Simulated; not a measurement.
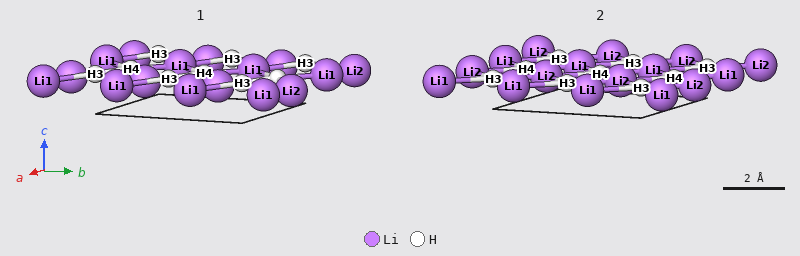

Two geometries of a free-standing layer of LiH (a generated structure, set up in P1) (coarse preliminary run), drawn at one scale. One is the start of a relaxation, the other its converged end. Style: ball-and-stick. Shown: the 1 × 2 repeat of the cell, outlined in the plane, without the vacuum, slightly off an axis.

Computed with DFT PBE, scalar-relativistic, plane waves, PAW. (plane-wave cutoff 420 eV; k-point mesh 4 × 6 × 1; occupations gaussian; smearing width 0.1 eV; no spin polarisation; cell and atoms relaxed; force threshold 0.025 eV/Å; at most 60 steps)

Question: Which of the two is the end point?

Answer: Structure 2 is the relaxed one. The largest move relative to the cell and the layer's centre is that of Li2, 0.21 Å at 34° to the normal (+c side). By element the largest moves are Li 0.21 Å, H 0.15 Å. In the plane the drawn cell goes a 5.332 → 5.380 Å (+0.9 %), b 5.355 → 5.378 Å (+0.4 %). Among the contacts that change: Li2–H4 2.082 → 1.905 Å, Li1–H4 1.745 → 1.898 Å, Li2–H3 1.796 → 1.897 Å, Li2–H3 (another image) 1.991 → 1.902 Å. Bond angles that change, for instance: H3–Li2–H4 162.0° → 179.8°, Li1–H3–Li2 165.0° → 179.6°, Li1–H3–Li2 166.0° → 179.6°. Over 2 accepted moves (3 points after the start) the energy falls by 30.2 meV per atom. The largest force component goes from 0.46 to 0.016 eV/Å. At 1 point the geometry stayed and the basis and grid were re-selected for the new cell (energy shift of 0.1 meV per atom at most each time). The run took 27 s on 1 thread of Arm Neoverse V1, with other jobs on the host, peak memory 0.37 GiB.
